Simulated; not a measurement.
Input of the run:

```
crystal:
  lattice:
    - [4.2490215878, 0.0, 0.0]
    - [0.0, 4.2490215878, 0.0]
    - [0.0, 0.0, 24.0135359345]
  atoms:
    - { symbol: Pb, position: [0.0, 0.0, 0.3137823011] }
    - { symbol: S, position: [0.5, 0.5, 0.316410751] }
    - { symbol: Pb, position: [0.5, 0.5, 0.4310250292] }
    - { symbol: S, position: [0.0, 0.0, 0.4278521556] }
    - { symbol: Pb, position: [0.0, 0.0, 0.5689645629] }
    - { symbol: S, position: [0.5, 0.5, 0.5721553014] }
    - { symbol: Pb, position: [0.5, 0.5, 0.6862178657] }
    - { symbol: S, position: [0.0, 0.0, 0.683592033] }
basis:
  ecutwfc: 420
kpoints:
  mp_grid: { grid: [8, 8, 1] }
  band_path:
    path: [[0.5, 0, 0], [0, 0, 0], [0.5, 0.5, 0], [0.5, 0, 0]]
    npoints: 12
hamiltonian:
  xc: pbe
scf:
  occupations: { method: gaussian, width: 0.05 }
  n_extra_bands: 44
output:
  forces: true
  stress: true
  eigenvalues: true
  populations: true
  fatbands: true
  write_density: true
  write_potential: true
  elf: true
  volumetric_format: npy
magnetization:
  noncollinear: true
  spin_orbit: true
efield:
  axis: 3
  dipole_correction: true
  ramp_width: 0.04
```

Launched with:
```bash
dft run input.yaml --threads 2 --pin off --max-ram 4096MiB --backend cpu --events-out ev --progress --plain --runs-dir out
```

What does the potential across the slab give for the band edges against vacuum?

From the vacuum level at the right face the ionisation potential is 4.56 eV and the electron affinity 3.59 eV; the left face gives the same. The slab's gap, their difference before rounding, is 0.97 eV. The two vacuum levels nearly agree, so the slab has next to no dipole along its normal. The outermost atoms are 8.9 Å apart, which leaves 15.1 Å of vacuum in a cell 24.0 Å high.

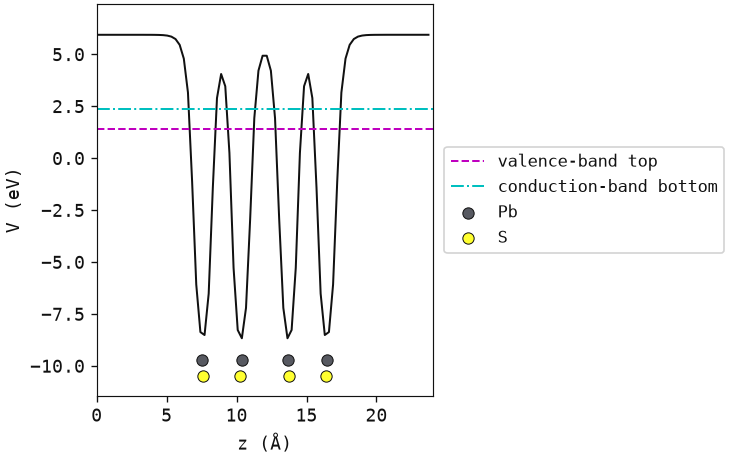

Plane-averaged electrostatic potential energy of an electron across the slab; circles at the bottom mark the heights of the atoms.

The PBE single point with spin-orbit coupling behind this (8 atoms in its input) needed 6 min of wall time on 2 threads of Intel Xeon 6975P-C (Granite Rapids), with a peak memory of 3.2 GiB. The host was shared, so the time is rough. The program was a development build.
